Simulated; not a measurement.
# Run report: HfSi₂, single-point calculation (part 2 of 2)

Continued. System: HfSi₂ (slab, 24 atoms in the cell). Method: DFT PBE, scalar-relativistic, plane waves, PAW, no spin polarisation; cutoff 420 eV, 10×5×1 k-mesh, Gaussian smearing of 0.1 eV. It belongs to a series of runs on one base structure; here: (0 2 1) slab cut from the bulk.

Geometry of the input (Å; fractional positions):
```
3.6826  0.0000  0.0000
-1.8413  8.1625  0.0000
0.0000  0.0000  27.7265
Si 0.9818  0.9636  0.2705
Si 0.1187  0.2374  0.3039
Si 0.3251  0.6502  0.3168
Hf 0.4911  0.9822  0.3416
Hf 0.7099  0.4197  0.3508
Si 0.8758  0.7517  0.3756
Si 0.0823  0.1645  0.3885
Si 0.2192  0.4383  0.4219
Si 0.4256  0.8512  0.4347
Hf 0.5916  0.1831  0.4595
Hf 0.8103  0.6207  0.4688
Si 0.9763  0.9526  0.4936
Si 0.1827  0.3655  0.5064
Si 0.3196  0.6393  0.5398
Si 0.5261  0.0521  0.5527
Hf 0.6920  0.3841  0.5775
Hf 0.9108  0.8216  0.5867
Si 0.0768  0.1536  0.6115
Si 0.2832  0.5664  0.6244
Si 0.4201  0.8402  0.6578
Si 0.6265  0.2531  0.6707
Hf 0.7925  0.5850  0.6955
Hf 0.0113  0.0226  0.7047
Si 0.1773  0.3545  0.7295
```

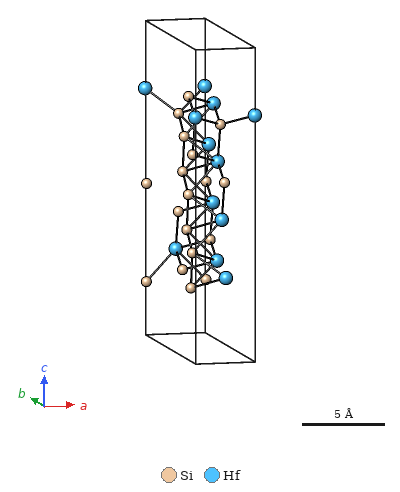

The structure as given in the input (ball-and-stick view of the cell of the calculation, with the vacuum cut short, seen slightly off an axis). An atom can appear more than once, as a periodic image.

Log, continued:
```
  k-point 0: bands = ["-57.6006", "-57.5485", "-57.0668", "-56.9825", "-56.9481", "-56.9211", "-56.9175", "-56.6789", "-26.4226", "-26.3570", "-26.1897", "-26.1712", "-26.1175", "-26.0994", "-25.8662", "-25.7651", "-25.7506", "-25.7344", "-25.7256", "-25.7049", "-25.6987", "-25.6684", "-25.6609", "-25.6565", "-25.6494", "-25.6430", "-25.6344", "-25.6144", "-25.6103", "-25.4379", "-25.4152", "-25.3469", "-7.6472", "-7.6359", "-7.6078", "-7.5912", "-7.5860", "-7.5831", "-7.5724", "-7.5595", "-7.5385", "-7.5324", "-7.5303", "-7.5221", "-7.4922", "-7.4827", "-7.3834", "-7.0939", "-7.0785", "-7.0704", "-7.0596", "-7.0526", "-7.0420", "-7.0246", "-7.0002", "-6.9927", "-6.9868", "-6.9764", "-6.9761", "-6.9753", "-6.9735", "-6.9663", "-6.9571", "-6.9512", "-6.9446", "-6.9415", "-6.9402", "-6.9384", "-6.9353", "-6.9329", "-6.9297", "-6.9246", "-6.9211", "-6.9204", "-6.9196", "-6.9171", "-6.9146", "-6.9139", "-6.9128", "-6.9117", "-6.9089", "-6.9017", "-6.7023", "-6.6868", "-6.6854", "-6.6740", "-6.6715", "-6.6671", "-6.6568", "-6.6259", "-5.6935", "-5.5810", "-5.3029", "-4.8893", "-4.4738", "-3.9906", "-3.1827", "-3.1046", "-3.0286", "-2.2309", "-1.7917", "-1.7350", "-0.3871", "-0.3082", "-0.0240", "0.8792", "0.9291", "1.2045", "1.6166", "1.7783", "1.8589", "1.9919", "2.1166", "2.2541", "2.4920", "2.5093", "2.5719", "2.6991", "2.6992", "2.7046", "2.8366", "2.8498", "3.0049", "3.0588", "3.2798", "3.3172", "3.4458", "3.5240", "3.8744", "3.9716", "4.0534", "4.0606", "4.2966", "4.4913", "4.8393", "4.9646", "5.0672", "5.2555", "5.2955", "5.6136", "5.7855", "5.8805", "5.9348", "6.0444", "6.2279", "6.3281", "6.3397", "6.6735", "6.7050", "6.8552", "6.9258", "7.0460", "7.1014", "7.3470", "7.4274", "7.5138", "7.5295", "7.6388", "7.6482", "7.8780", "7.9650", "8.0394", "8.1922", "8.3488"]
  k-point 1: bands = ["-57.6006", "-57.5485", "-57.0668", "-56.9825", "-56.9481", "-56.9211", "-56.9175", "-56.6789", "-26.4225", "-26.3570", "-26.1898", "-26.1699", "-26.1175", "-26.1008", "-25.8662", "-25.7637", "-25.7497", "-25.7340", "-25.7256", "-25.7039", "-25.6988", "-25.6699", "-25.6610", "-25.6581", "-25.6497", "-25.6434", "-25.6344", "-25.6144", "-25.6102", "-25.4383", "-25.4151", "-25.3469", "-7.6471", "-7.6359", "-7.6077", "-7.5913", "-7.5856", "-7.5832", "-7.5724", "-7.5595", "-7.5386", "-7.5324", "-7.5303", "-7.5221", "-7.4917", "-7.4826", "-7.2947", "-7.0936", "-7.0785", "-7.0705", "-7.0590", "-7.0526", "-7.0416", "-7.0246", "-6.9993", "-6.9924", "-6.9868", "-6.9765", "-6.9760", "-6.9754", "-6.9735", "-6.9657", "-6.9566", "-6.9514", "-6.9446", "-6.9414", "-6.9402", "-6.9381", "-6.9353", "-6.9316", "-6.9296", "-6.9245", "-6.9209", "-6.9203", "-6.9198", "-6.9170", "-6.9146", "-6.9139", "-6.9126", "-6.9116", "-6.9089", "-6.9017", "-6.6940", "-6.6868", "-6.6855", "-6.6740", "-6.6715", "-6.6671", "-6.6568", "-6.5502", "-6.0074", "-5.6191", "-5.4232", "-4.7966", "-4.4927", "-3.8476", "-3.3215", "-2.9478", "-2.6801", "-2.2498", "-1.9237", "-1.4244", "-0.6543", "-0.3235", "0.1553", "0.5209", "0.7283", "0.9166", "1.0344", "1.4977", "2.0748", "2.1705", "2.3207", "2.4941", "2.5417", "2.5771", "2.6231", "2.6901", "2.7447", "2.7818", "2.8282", "2.8847", "2.9830", "3.1439", "3.2536", "3.3523", "3.3935", "3.5303", "3.8726", "4.0570", "4.1469", "4.2702", "4.4098", "4.6064", "4.7525", "5.0827", "5.1136", "5.2996", "5.3478", "5.4947", "5.6944", "5.8805", "5.9779", "6.0751", "6.2092", "6.2470", "6.4737", "6.6118", "6.6712", "6.8524", "6.9633", "7.1372", "7.1620", "7.3363", "7.4394", "7.4414", "7.5000", "7.5326", "7.6647", "7.8174", "7.8549", "8.0922", "8.1146", "8.2366"]
  k-point 2: bands = ["-57.6006", "-57.5485", "-57.0668", "-56.9825", "-56.9481", "-56.9211", "-56.9175", "-56.6789", "-26.4225", "-26.3570", "-26.1898", "-26.1677", "-26.1175", "-26.1031", "-25.8661", "-25.7615", "-25.7481", "-25.7333", "-25.7256", "-25.7018", "-25.6988", "-25.6722", "-25.6610", "-25.6606", "-25.6508", "-25.6435", "-25.6343", "-25.6144", "-25.6101", "-25.4390", "-25.4151", "-25.3469", "-7.6471", "-7.6359", "-7.6076", "-7.5913", "-7.5851", "-7.5834", "-7.5724", "-7.5595", "-7.5388", "-7.5323", "-7.5304", "-7.5221", "-7.4914", "-7.4825", "-7.0999", "-7.0786", "-7.0784", "-7.0696", "-7.0526", "-7.0508", "-7.0398", "-7.0246", "-6.9956", "-6.9869", "-6.9862", "-6.9765", "-6.9758", "-6.9752", "-6.9736", "-6.9605", "-6.9543", "-6.9515", "-6.9446", "-6.9413", "-6.9405", "-6.9376", "-6.9353", "-6.9298", "-6.9244", "-6.9243", "-6.9203", "-6.9202", "-6.9185", "-6.9146", "-6.9138", "-6.9132", "-6.9120", "-6.9089", "-6.9017", "-6.8945", "-6.6907", "-6.6867", "-6.6855", "-6.6740", "-6.6716", "-6.6671", "-6.6568", "-6.5448", "-6.3021", "-5.8927", "-5.3951", "-4.9285", "-4.4058", "-3.7402", "-3.3222", "-2.5841", "-2.3569", "-2.1261", "-1.8107", "-1.3040", "-0.8716", "-0.5359", "-0.2001", "0.1751", "0.3223", "0.8261", "1.1208", "1.4231", "1.8849", "2.0833", "2.1245", "2.4859", "2.5046", "2.6339", "2.6826", "2.7490", "2.8052", "2.8561", "2.8854", "2.9339", "3.0407", "3.1847", "3.2357", "3.4149", "3.5552", "3.8468", "4.0778", "4.1761", "4.3202", "4.4984", "4.5492", "4.7673", "4.8761", "5.1093", "5.1888", "5.1929", "5.4113", "5.4627", "5.6201", "5.7401", "5.9700", "6.1471", "6.2632", "6.3009", "6.5230", "6.5851", "6.7305", "6.8251", "6.9809", "7.0866", "7.1622", "7.2332", "7.2641", "7.2990", "7.4375", "7.5323", "7.7084", "7.7841", "7.7918", "7.8957", "8.0798", "8.2354"]
  k-point 25: bands = ["-57.5982", "-57.5460", "-57.0641", "-56.9798", "-56.9454", "-56.9183", "-56.9148", "-56.6762", "-26.4128", "-26.3459", "-26.2883", "-26.2188", "-26.1562", "-26.0907", "-25.8510", "-25.8421", "-25.8184", "-25.7792", "-25.7525", "-25.7458", "-25.7320", "-25.7312", "-25.7186", "-25.6885", "-25.6570", "-25.6444", "-25.6371", "-25.6307", "-25.5976", "-25.4644", "-25.4246", "-25.4010", "-7.6438", "-7.6394", "-7.6054", "-7.5962", "-7.5822", "-7.5808", "-7.5757", "-7.5572",
      "-7.5352", "-7.5334", "-7.5306", "-7.5226", "-7.4923", "-7.4806", "-7.0894", "-7.0823", "-7.0681", "-7.0602", "-7.0526", "-7.0355", "-7.0260", "-7.0007", "-6.9856", "-6.9854", "-6.9843", "-6.9791", "-6.9744", "-6.9706", "-6.9647", "-6.9528", "-6.9520", "-6.9457", "-6.9427", "-6.9391", "-6.9366", "-6.9353", "-6.9319", "-6.9254", "-6.9232", "-6.9226", "-6.9214", "-6.9190", "-6.9170", "-6.9154", "-6.9139", "-6.9125", "-6.9120", "-6.9079",
      "-6.9015", "-6.6853", "-6.6849", "-6.6847", "-6.6765", "-6.6702", "-6.6668", "-6.6552", "-5.4499", "-4.9681", "-4.3206", "-4.2059", "-4.0963", "-3.7070", "-3.6854", "-3.5251", "-3.0030", "-2.9566", "-2.7020", "-2.2243", "-2.0569", "-1.6336", "-1.2514", "-0.7798", "-0.5375", "-0.4221", "-0.3410", "-0.0297", "0.2485", "0.6771", "0.8068", "0.9580", "1.1128", "1.2551", "1.3853", "1.4766", "1.6383", "1.7706", "1.9896", "2.1118",
      "2.2308", "2.3630", "2.4721", "2.5636", "2.6657", "2.7445", "2.8609", "2.9210", "3.1766", "3.2331", "3.4451", "3.6094", "3.7760", "4.0334", "4.3161", "4.3723", "4.8669", "5.1776", "5.2824", "5.5768", "5.7792", "5.8642", "6.1908", "6.4423", "6.6270", "6.7422", "6.8813", "6.9273", "7.1324", "7.2909", "7.3621", "7.5368", "7.6860", "7.8219", "7.9740", "8.0281", "8.0989", "8.1377", "8.2713", "8.3600",
      "8.4247", "8.5125", "8.5565", "8.6145"]
```

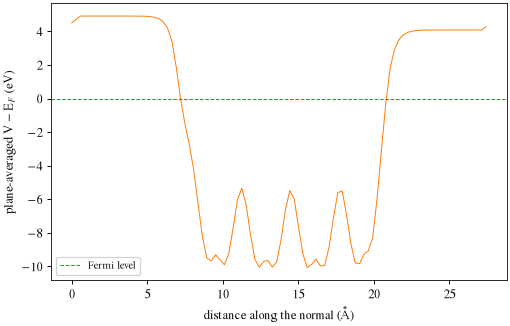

Plane average of the electrostatic potential energy of an electron across the cell, from the Fermi level. The vacuum level lies 4.09 eV above the Fermi level on the upper side and 4.92 eV on the lower.

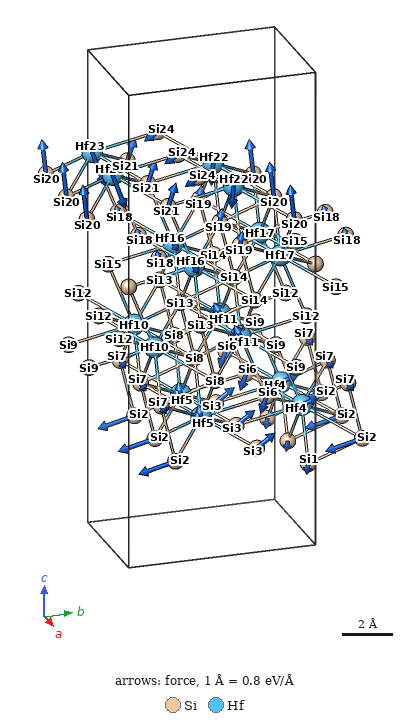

Forces on the atoms as blue arrows (ball-and-stick view of the 2 × 1 repeat of the cell, with the vacuum cut short, seen slightly off an axis; bonded neighbours outside the cell are drawn too; atoms are numbered from 1 in the order of the input); the smallest are left out. The largest act on Si2 (1.29 eV/Å); Hf23 (1.24 eV/Å); Si20 (1.19 eV/Å); Si21 (0.83 eV/Å), among others. The geometry is not a stationary point of this energy.

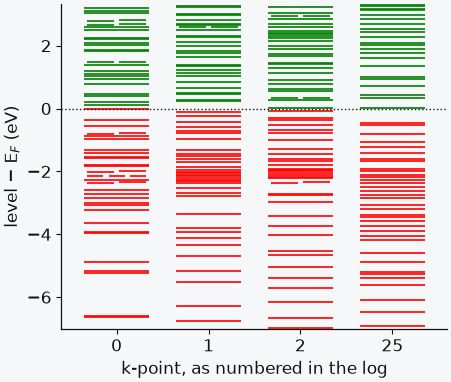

Kohn–Sham levels near the Fermi level (dotted) at the few k-points that the log prints; levels within 0.02 eV of each other stand side by side. The system is metallic on the full mesh.

Summary:

- outcome: converged
- electrons treated: 272
- free energy: −135949.9238 eV
- work function, top face: 4.09 eV
- work function, bottom face: 4.92 eV
- Fermi energy: 4.847 eV
- gap on the k-point mesh: none (metallic)
- work function (upper face): 4.09 eV
- largest force (length of the vector): 1.293 eV/Å
- hardware: 8 threads of Arm Neoverse V1, 24 GiB of memory available, shared host
- wall time: 76 s (CPU time 10 min)
- peak memory: 5.8 GiB

Warnings of the run: the k-point mesh lowers the symmetry that the run can use. Spin–orbit coupling is left out, which matters for Hf.
